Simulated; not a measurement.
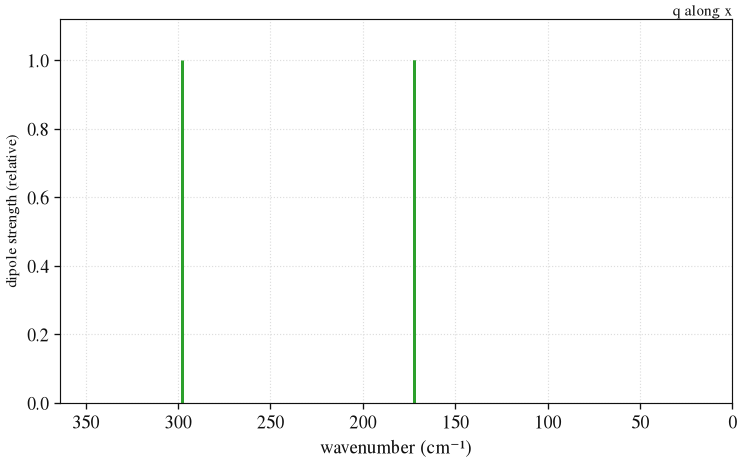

The picture above shows the polar optical modes, transverse and longitudinal, approaching the zone centre along x for MgSe, space group Fm-3m (No. 225) (cell built by us, not taken from a database). The spectrum is scaled to its strongest line.

Structure:
```
CELL_PARAMETERS angstrom
-1.94747 1.94747 2.75411
1.94747 -1.94747 2.75411
1.94747 1.94747 -2.75411
ATOMIC_POSITIONS crystal
Mg 0.50000 0.50000 0.00000
Se 0.00000 0.00000 0.00000
```

Calculation: optical phonons of an insulator on the approach to the zone centre along x, y and z with the field of polar modes, imaginary frequencies are negative; plane waves with PAW datasets. Level: PBE, no spin polarisation.

```tsv
setting	value
wave cutoff	420 eV
k mesh	12×12×12
occupations	fixed
pressure	0 GPa
```

Run time: the PBE phonon run behind this took 7 min of wall time on one thread of Arm Neoverse V1, with a peak memory of 1.3 GiB. The host was shared, so the time is rough. The program was a development build.
